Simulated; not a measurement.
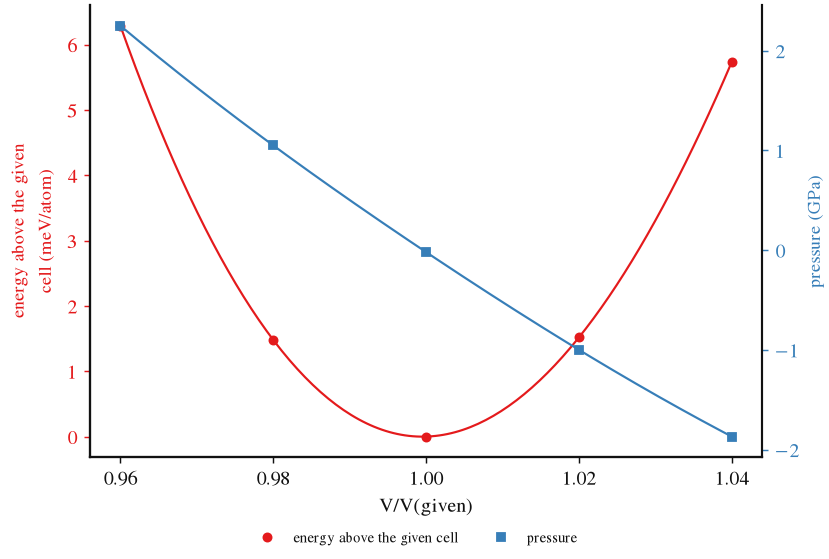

How it was computed, with an electronic-structure code: plane-wave density functional theory, PAW datasets, Gaussian smearing 0.05 eV: equation of state, the given zero-pressure cell scaled in volume with shape and atoms relaxed. Level: revPBE with D3(BJ), no spin polarisation. The state reached is without moments.

```csv
setting,value
exact exchange fraction,0
fraction rule,fixed
exchange screening,0 1/Å
wave cutoff,420 eV
k mesh,8×8×8
```

Cell as given: a = 7.852 Å, b = 7.852 Å, c = 7.852 Å, α = 27.94°, β = 27.94°, γ = 27.94°; 4 atoms.

Energy above the given cell and pressure against V/V(given) for RbScS₂, space group R-3m (No. 166) (cell built by us, not taken from a database).

V(given) is 23.47 Å³/atom.

The energy above the given cell is 6.29 meV/atom at V/V(given) 0.96 and 5.74 meV/atom at 1.04; the lowest computed point is at V/V(given) 1.00 (0.00 meV/atom). The pressure falls from 2.25 GPa at V/V(given) 0.96 to −1.87 GPa at 1.04, and changes sign near 1.00. The bulk modulus is 51.2 GPa. The bulk modulus pressure slope is 4.33. The gap on the k mesh is 1.75 eV.

Input of one of the runs behind the figure:
```
crystal:
  lattice:
    - [1.8959523081, 1.0946285754, 7.5380149227]
    - [-1.8959523081, 1.0946285754, 7.5380149227]
    - [0.0, -2.1892571509, 7.5380149227]
  atoms:
    - { symbol: Rb, position: [0.5, 0.5, 0.5] }
    - { symbol: Sc, position: [0.0, 0.0, 0.0] }
    - { symbol: S, position: [0.2719497528, 0.2719497528, 0.2719497528] }
    - { symbol: S, position: [0.7280502472, 0.7280502472, 0.7280502472] }
basis:
  ecutwfc: 420
  ecutrho_ratio: 4
kpoints:
  mp_grid: { grid: [8, 8, 8] }
hamiltonian:
  xc: revpbe
  dispersion: d3bj
scf:
  occupations: { method: gaussian, width: 0.05 }
output:
  forces: true
  stress: true
  eigenvalues: true
relax:
  f_tol: 0.01
  max_steps: 40
  cell: { stress_tol: 0.1, fix: [volume] }
```

Command:
```bash
dft run input.yaml --threads 4 --pin off --max-ram 8192MiB --backend cpu --events-out ev --progress --plain --runs-dir out
```

Time and hardware: 5 of the runs behind this (inputs of 4 atoms) needed 7.9 to 8.7 s of wall time each (median 8.6 s), on 4 threads of Arm Neoverse V1. The hosts were shared, so the times are rough. The program was a development build.
